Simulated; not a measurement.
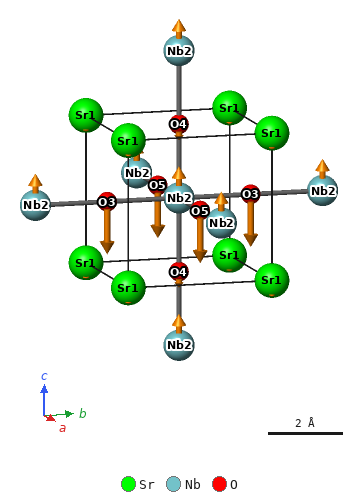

Lattice vibrations of a crystal of SrNbO3 (a generated structure), at the zone centre. The optical levels lie at 85 (×3), 283 (×3), 346 (×3), 576 (×3) cm⁻¹. One mode is drawn. The orange arrows give the relative displacements of the atoms. A ball-and-stick model of the cell of the calculation, seen slightly off an axis. Only the shorter bonds are drawn.

Method: DFT PBE, scalar-relativistic, plane waves, PAW. Settings: plane-wave cutoff 420 eV; k-point mesh 10 × 10 × 10; occupations fermi dirac; smearing width 0.15 eV; no spin polarisation.

The frequencies depend somewhat on the k-mesh and the smearing.

To which level does it belong?

The level at 346 cm⁻¹. This is the T₁u mode (triply degenerate; one member of the set is drawn), optical level 3 of 4, counted from below, infrared-active by symmetry. All motion is along c; the kinetic energy is shared as O 65 %, Nb 34 %, Sr 1 %. In this calculation the crystal has no gap, so free carriers would screen its infrared response.

Limits of the set-up: an odd number of electrons was run without spin polarisation, which fails if the electron would localise.

Timing: the PBE phonon run behind this took 15 min (wall time) on one thread of Arm Neoverse V1, with a peak memory of 1.2 GiB. Launch command: `dft run input.yaml --threads 1 --pin off --max-ram 2560MiB --backend cpu --events-out ev --progress --plain --runs-dir out`. The host was shared, so the time is rough. The program was a development build.
